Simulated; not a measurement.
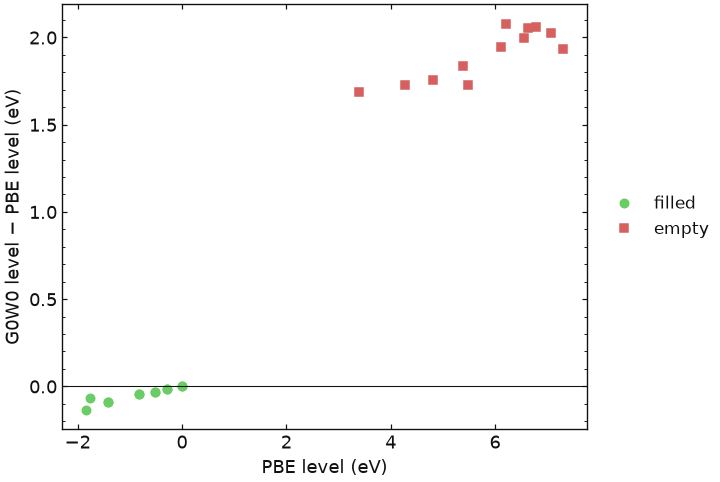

Change of each level from PBE to G0W0 against its PBE energy, both sets counted from their own valence top.

System: antifluorite-type Li₂S, space group Fm-3m, 3 atoms in the primitive cell, relaxed with r2SCAN; cubic a = 5.691 Å. Starting point: PBE, built-in PAW set, no spin polarisation, no spin-orbit coupling, 4×4×4 k mesh, 420 eV cutoff, fixed occupations. Many-body step: G0W0 with empty bands 341, screening cutoff 220 eV and frequency treatment contour deformation.

Question: By how much does the gap open?

Answer: Over the k points that were corrected, the smallest gap goes from 3.38 eV in PBE (Γ to X) to 5.07 eV in G0W0 (Γ to X), a change of +1.69 eV (+50 %).

Question: Is the valence band stretched or squeezed?

Answer: Down to 1.8 eV under the top, the filled levels drop by about 0.06 eV more for each eV of depth, so the valence band is stretched by about 6 %.

Question: Is the correction a rigid shift of the empty levels?

Answer: Counted from the valence top, the lowest empty level moves by +1.73 eV at Γ, +1.69 eV at X and +1.94 eV at L; over the 6 points that were corrected the shifts run from +1.69 to +1.94 eV: a spread of 0.25 eV on a mean of 1.78 eV, so one scissor shift describes this level only roughly. The top filled level also moves against the valence top, by −0.09 eV at X.

| k point | PBE direct gap (eV) | G0W0 direct gap (eV) |
| --- | --- | --- |
| Γ | 4.28 | 6.01 |
| X | 4.81 | 6.59 |
| L | 6.62 | 8.59 |

The k mesh is coarse (spacing up to 0.48 Å⁻¹), so the values aren't converged. The cell was built by a generator and needn't be a form met in nature. Bands, cutoffs and mesh are finite, so these values aren't at the basis limit.

The run behind this (3 atoms in its input) took 12 s of wall time on 4 threads of Intel Xeon 6975P-C (Granite Rapids), with a peak memory of 0.61 GiB. Command: `dft run input.yaml --threads 4 --pin off --max-ram 7372MiB --backend cpu --events-out ev --progress --plain --runs-dir out`. The host was shared, and the program was a development build.
